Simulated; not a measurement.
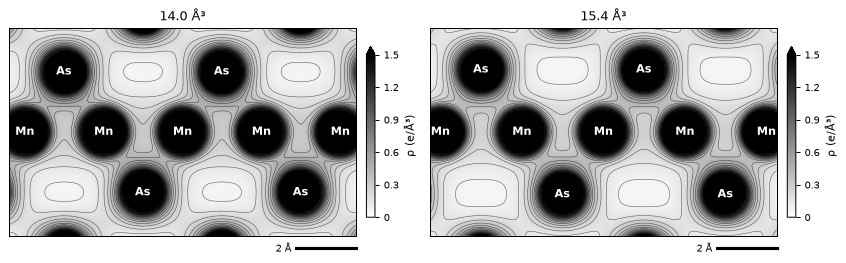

MnAs. The valence charge density (pseudo) of cells scaled evenly to different volumes (given per atom above each panel), on the (110) plane of each (indices in the axes of the cell below), at one length scale and on one colour scale.

A generated structure, not necessarily the stable one; spin-polarised.

Theory: DFT PBE, scalar-relativistic, plane waves, PAW.

The largest cell:

```
CELL_PARAMETERS angstrom
3.61685 0.00000 0.00000
-1.80842 3.13228 0.00000
0.00000 0.00000 5.45415
ATOMIC_POSITIONS crystal
Mn 0.00000 0.00000 0.50000
Mn 0.00000 0.00000 0.00000
As 0.33333 0.66667 0.75000
As 0.66667 0.33333 0.25000
```

| volume (Å³/atom) | Mn–As contact in the plane (Å) | ρ at its midpoint (e/Å³) | pressure (GPa) | largest moment (μB) | 
| --- | --- | --- | --- | --- |
| 14.01 | 2.414 | 0.470 | 12.9 | 2.18 | 
| 14.97 | 2.468 | ? | ? | ? | 
| 15.45 | 2.494 | 0.414 | 2.4 | 2.71 | 

### What values belong in the row with question marks?

Over the known rows ln ρ falls by 1.59 per Å of Mn–As distance (the line through the two), which gives 0.431 e/Å³ at 2.468 Å; the calculation gives 0.431 e/Å³. For the pressure, a straight line in volume between the neighbouring rows gives 5.9 GPa; the calculation gives 5.4, lower because pressure rises ever faster on compression. For the largest moment, a straight line in volume between the neighbouring rows gives 2.53 μB; the calculation gives 2.56.

Run times: 3 timed runs behind this (PBE fixed-volume relaxation; inputs of 4 atoms) took 37 to 39 s of wall time each, on one thread of AMD EPYC 9R45 (Zen 5). Launch command: `dft run input.yaml --threads 1 --pin off --max-ram 2560MiB --backend cpu --events-out ev --progress --plain --runs-dir out`. The hosts were shared, and the program was a development build.
